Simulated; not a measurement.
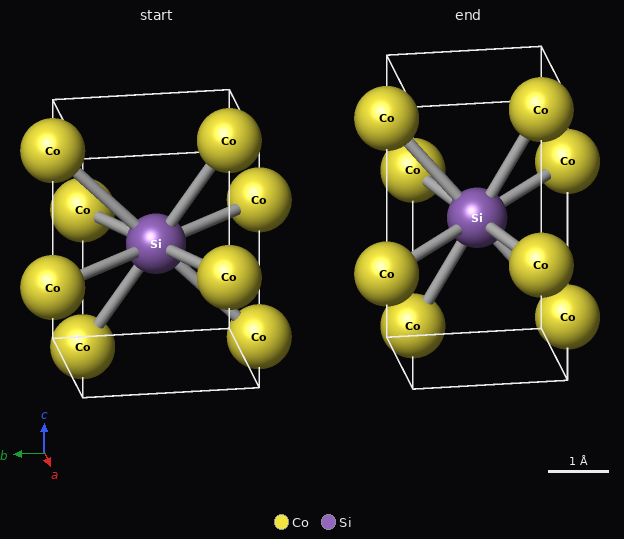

The structure of crystalline Co$_{2}$Si (a generated structure, set up in P4/mmm) (coarse preliminary run) before (left) and after (right) a relaxation, at one scale.

The picture is a ball-and-stick view of the cell of the calculation, seen from a free direction.

These are results of an electronic-structure code, DFT PBE, scalar-relativistic, plane waves, PAW, not measurements.

Input file:
```yaml
crystal:
  lattice:
    - [3.01398258, 0.0, 0.0]
    - [0.0, 3.01398258, 0.0]
    - [0.0, 0.0, 4.26632043]
  atoms:
    - { symbol: Co, position: [0.0, 0.0, 0.78662339], spin: -3.0 }
    - { symbol: Co, position: [0.0, 0.0, 0.21337661], spin: -3.0 }
    - { symbol: Si, position: [0.5, 0.5, 0.5] }
basis:
  ecutwfc: 420
kpoints:
  mp_grid: { grid: [6, 6, 4] }
hamiltonian:
  xc: pbe
scf:
  occupations: { method: gaussian, width: 0.1 }
  lower_state_search: "off"
output:
  forces: true
  stress: true
  eigenvalues: true
  populations: true
magnetization:
  spin_polarized: true
relax:
  adjacent_minimum: "off"
  f_tol: 0.04
  max_steps: 70
  cell: { stress_tol: 0.4 }
```

Launched with:
```bash
dft run input.yaml --threads 1 --pin off --max-ram 2560MiB --backend cpu --events-out ev --progress --plain --runs-dir out
```

Describe what moved and what it gained.

Over 8 accepted moves (10 points after the start) the energy falls by 2.023 eV per cell of the calculation. Largest force component: 6.9 eV/Å at the start, 0.0017 eV/Å at the end. Pressure: 4.82 GPa at the start and −0.19 GPa at the end. At 2 points the geometry stayed and the basis and grid were re-selected for the new cell (energy shift of 38.5 meV per cell of the calculation at most each time). The largest moves relative to the cell, 0.055 Å, are those of Co1 and Co2. Co1 goes along −c. Si stays in place. The drawn cell changes as follows: a = b 3.014 → 2.639 Å (−12.4 %), c 4.266 → 5.040 Å (+18.1 %); the volume changes by −9.4 %. Near-neighbour distances that change, for instance: Co1–Co2 1.821 → 2.260 Å, Si3–Si3 3.014 → 2.639 Å, Co1–Co2 (another image) 2.446 → 2.779 Å, Co1–Si3 2.457 → 2.327 Å. Among the angles between lasting bonds that change: Si3–Co1–Si3 120.3° → 106.7°, Co2–Co1–Si3 119.8° → 126.7°, Si3–Co1–Si3 75.7° → 69.1°. The space group stays P4/mmm (No. 123). Cost: 56 s on 1 thread of Arm Neoverse V1, on a shared host, peak memory 0.34 GiB.
